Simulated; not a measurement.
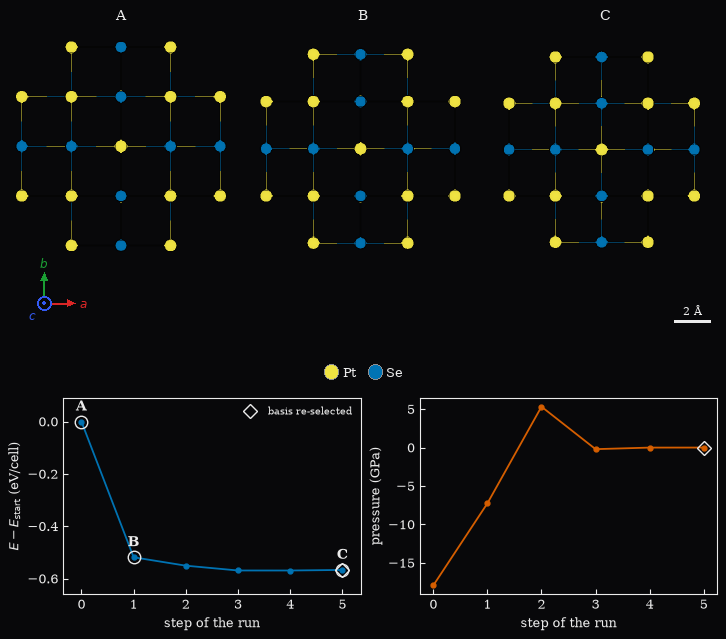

Frames of a relaxation of solid PtSe (a generated structure, set up in Fm-3m), marked on the history of the run. A ball-and-stick model of the conventional cell (4 times the calculation's cell), seen along the c axis. Lengths and directions refer to the drawn axes.

The run lets cell and atoms move.

Theory: Kohn-Sham DFT of a periodic cell, PBE with D3(BJ), built-in PAW.

Input file:
```yaml
crystal:
  lattice:
    - [0.0, 2.79841113, 2.79841113]
    - [2.79841113, 0.0, 2.79841113]
    - [2.79841113, 2.79841113, 0.0]
  atoms:
    - { symbol: Pt, position: [0.5, 0.5, 0.5] }
    - { symbol: Se, position: [0.0, 0.0, 0.0] }
hamiltonian:
  xc: pbe
  pseudopotentials: { kind: paw }
  dispersion: d3bj
kpoints:
  mp_grid: { grid: [8, 8, 8] }
scf:
  occupations: { method: fermi_dirac, width: 0.05 }
output:
  forces: true
  stress: true
  eigenvalues: true
relax:
  f_tol: 0.01
  max_steps: 40
  cell: { stress_tol: 0.05 }
```

Run as
```bash
dft run input.yaml --threads 2 --pin off --max-ram 5632MiB --backend cpu --events-out ev --progress --plain --runs-dir out
```

### Describe the path.

The atoms keep their places relative to the cell (all moves are under 0.005 Å). Cell: a = b = c 5.597 → 5.224 Å (−6.7 %). Volume −18.7 %. Some distances before and after: Pt–Se 2.798 → 2.612 Å. The space group stays Fm-3m (No. 225). Over 4 accepted moves (5 points after the start) the energy falls by 0.567 eV per cell of the calculation. All forces vanish by symmetry, so only the cell relaxes. The pressure goes from −17.93 to 0.00 GPa. The SCF was repeated once at an unchanged geometry on a basis and grid sized afresh for the cell, which shifted the energy by 2.1 meV per cell of the calculation at most. Cost: 4.6 s on 2 threads of Intel(R) Xeon(R) Platinum 8488C (Sapphire Rapids), with other jobs on the host, peak memory 0.4 GiB. Energy changes below include the shifts from bases selected anew. From step 0 to 1: volume −13.9 %, energy −0.518 eV per cell of the calculation. From step 1 to 5: volume −5.5 %, energy −48.4 meV per cell of the calculation.
